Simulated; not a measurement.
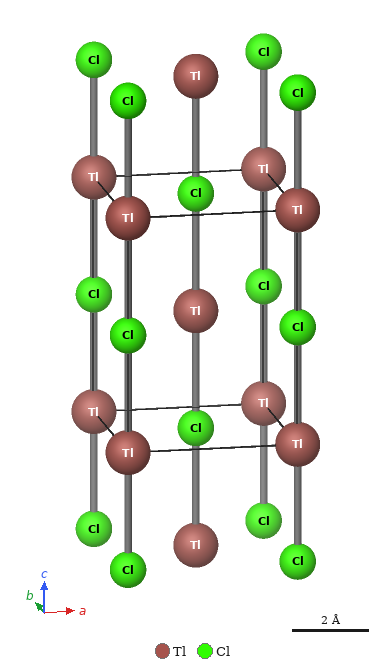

A ball-and-stick rendering, viewed slightly off an axis. Thin lines show the conventional unit cell, with boundary atoms drawn in all their periodic places. Bonded neighbours in the next cells are drawn too.

TlCl, space group I4/mmm (No. 139), a = 4.594 Å, b = 4.594 Å, c = 6.413 Å, α = 90.00°, β = 90.00°, γ = 90.00°. The structure comes from a structure type filled with these elements by a generator (whether the compound takes this form wasn't checked). The cell was then strained or its atoms displaced on purpose. An electronic-structure calculation with the program was run on it.

This one geometry was computed with an electronic-structure code (DFT, plane waves, PAW) at three levels of theory: PBE, HSE06 and r2SCAN. It was relaxed with r2SCAN and then strained.

Q: How does the band gap change with the level of theory?

A: PBE: a gap of 2.46 eV, direct; r2SCAN: a gap of 2.77 eV, direct; HSE06: a gap of 3.22 eV, direct.

Q: Collect the results in a table.

A:
| level | cutoff (eV) | k-mesh of the run's cell | gap (eV) | pressure (GPa) |
| --- | --- | --- | --- | --- |
| PBE | 420 | 8×8×8 | 2.46 | 0.6 |
| HSE06 | 420 | 6×6×6 | 3.22 | 0.5 |
| r2SCAN | 500 | 8×8×8 | 2.77 | -0.3 |

Gaps are taken on the k-mesh or band path of each run.

Wall time of the runs with 2 atoms in the input: PBE single point, 4.2 s; r2SCAN single point, 11 s; HSE06 single point, 4.1 min. They ran on 2 threads (processor not recorded). Launch command: `dft run input.yaml --threads 2 --pin off --max-ram 2211MiB --backend cpu --events-out ev --progress --plain --runs-dir out`. The times give a sense of scale, and aren't a controlled comparison. The program was a development build.
